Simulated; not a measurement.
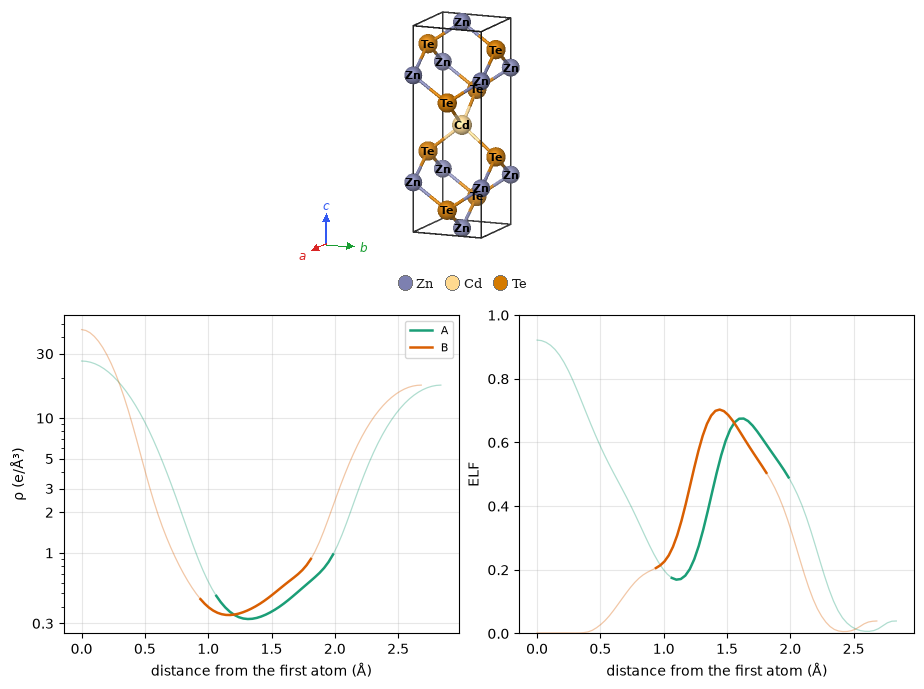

Figure. Zn3CdTe4. Valence charge density (pseudo) and electron localisation function along straight lines between neighbouring atoms. Thin, pale parts lie inside the atomic spheres. The structure is drawn too.

Space group P-4m2; a structure generated by program, which may or may not match a known phase.

The calculation used DFT PBE, scalar-relativistic, plane waves, PAW.

In a PAW calculation such maps are meaningful between the atoms, not at the nuclei.

> Which curve belongs to which contact (Cd–Te and Zn–Te)? The first atom named is at distance zero.

Curve A: Cd–Te (2.84 Å): ρ is about 0.34 e/Å³ halfway; the ELF is about 0.50 at the midpoint. Curve B: Zn–Te (2.68 Å): ρ at the midpoint is about 0.39 e/Å³, with its minimum of 0.35 e/Å³ about 1.2 Å from Zn; the ELF peaks at about 0.70 in the valence shell of Te, 1.2 Å from its nucleus, and is about 0.65 at the midpoint.

Run time: the PBE cell relaxation behind this (8 atoms in its input) took 3.9 min of wall time on one thread of Intel Xeon Platinum 8259CL (Skylake/Cascade Lake), with a peak memory of 0.76 GiB. The host was shared with other jobs. The program was a development build.
